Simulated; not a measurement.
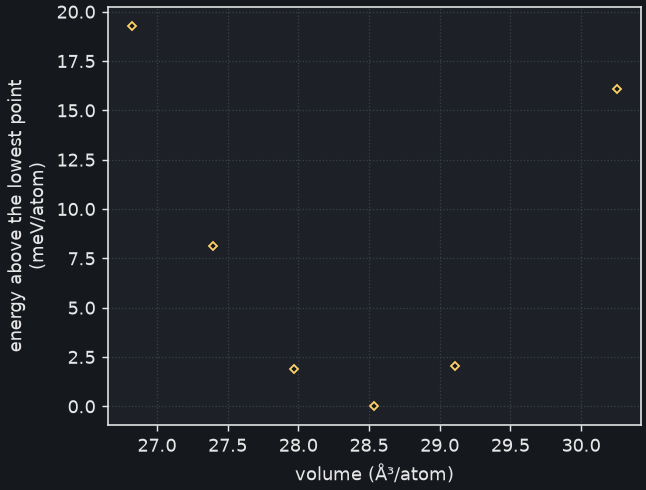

Plotted: energy above the lowest point against volume for Te, space group Im-3m (No. 229) (one of a set of cubic test structures, which need not be the stable phase).

Method: equation of state of a cubic crystal from periodic Kohn-Sham density functional theory without spin, third-order Birch-Murnaghan fit to the free energies; pressure corrected for the finite basis (development build). Level: PBE.

structure type bcc; atoms in cell 1; space group number 229; lattice centring body-centred primitive; k mesh 40×40×40; occupation method Fermi–Dirac; occupation width 0.06123 eV; wave cutoff 420 eV; datasets soft-1 PAW; density tolerance 1e−07 eV; bands 12; density cutoff ratio 4; search for lower states default.

The point at volume 29.68 Å³/atom is left out of the plot. What does the calculation give there?

```tsv
volume (Å³/atom)	energy above the lowest point (meV/atom)
29.68	7.5
```

Note: cubic model structure, not the ambient form.
